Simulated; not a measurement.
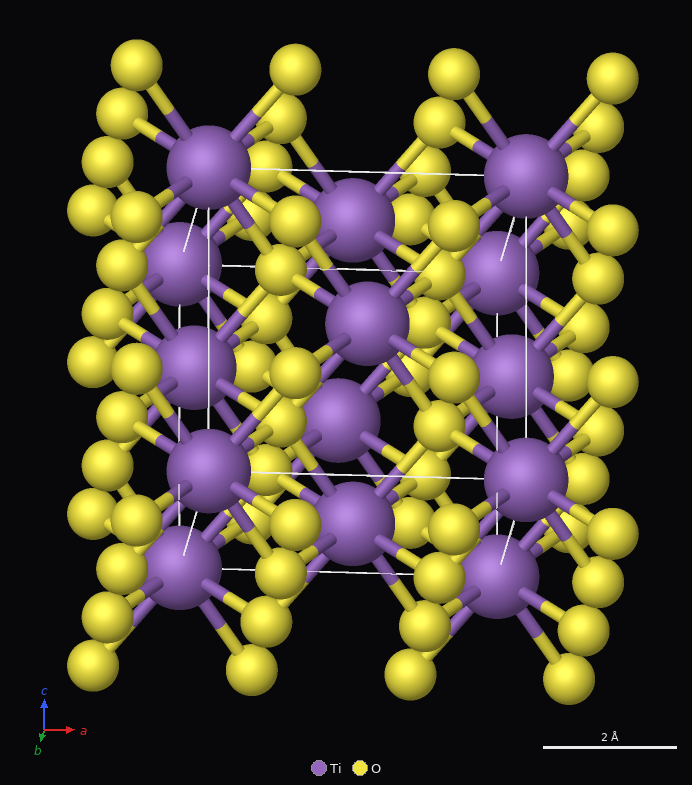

Ball-and-stick representation of a periodic structure, projected from a general direction. The conventional unit cell is drawn as a box. A few atoms beyond the faces are included.

TiO2, space group Fm-3m (No. 225), a = 4.79 Å, b = 4.79 Å, c = 4.79 Å, α = 90.00°, β = 90.00°, γ = 90.00°.

Computed with G0W0 on PBE, plane waves, PAW. Settings: plane-wave cutoff 420 eV, k-points about 0.57 Å⁻¹ apart, no spin polarisation.

### Predict the gap.

A semiconductor with a GW gap of 2.25 eV on the k-mesh; by the Kohn–Sham levels that the GW step starts from, with a gap of 1.14 eV, indirect; the smallest direct gap is 1.85 eV.

The cell started as a structure type filled with these elements by a generator (whether the compound takes this form wasn't checked). Earlier steps of the study may have refined or changed the cell and positions. An electronic-structure calculation with the program was run on it.

The run behind this (3 atoms in its input) took 5.9 s (wall time) on 2 threads of Arm Neoverse V2, with a peak memory of 0.3 GiB. The host was shared with other jobs. The program was a development build.
